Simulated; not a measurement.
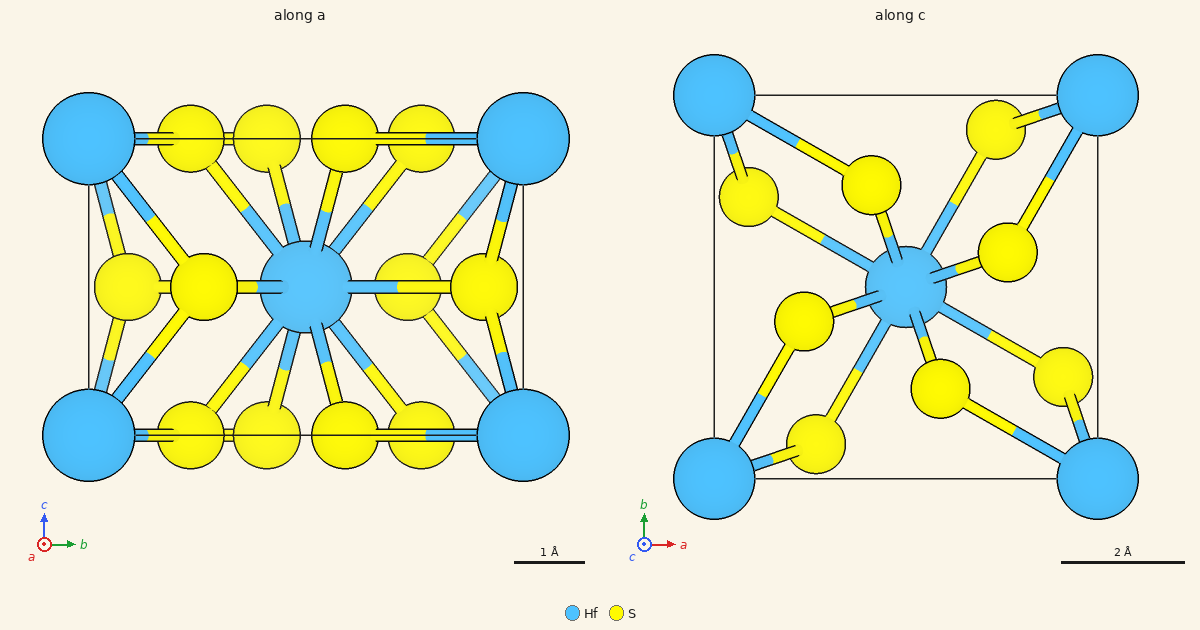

The crystal in a ball-and-stick representation, seen along the a axis and along the c axis. Atoms at the boundary of the conventional unit cell (the box) are drawn once for each face, edge or corner they touch.

HfS4, space group I4/m (No. 87), a = 6.27 Å, b = 6.27 Å, c = 4.28 Å, α = 90.00°, β = 90.00°, γ = 90.00°.

Run with DFT PBE, scalar-relativistic, plane waves, PAW and these settings: a cutoff energy of 420 eV, k-points about 0.18 Å⁻¹ apart, Gaussian smearing of 0.1 eV, no spin polarisation.

Predict the gap.

No gap: in this calculation bands cross the Fermi level.

How far is the cell from zero pressure?

The computed pressure is 0.0 GPa, close to zero.

The cell started as a structure type filled with these elements by a generator (whether the compound takes this form wasn't checked). Earlier steps of the study, as a rule a relaxation of our own, may have changed the cell and positions, so they can lie some per cent off the listed ones. A calculation with the program used it as input.

Time and hardware: the PBE single point behind this (5 atoms in its input) needed 2.4 min on one thread of Intel Xeon Platinum 8259CL (Skylake/Cascade Lake), with a peak memory of 0.79 GiB. The host was shared with other jobs. The program was a development build.
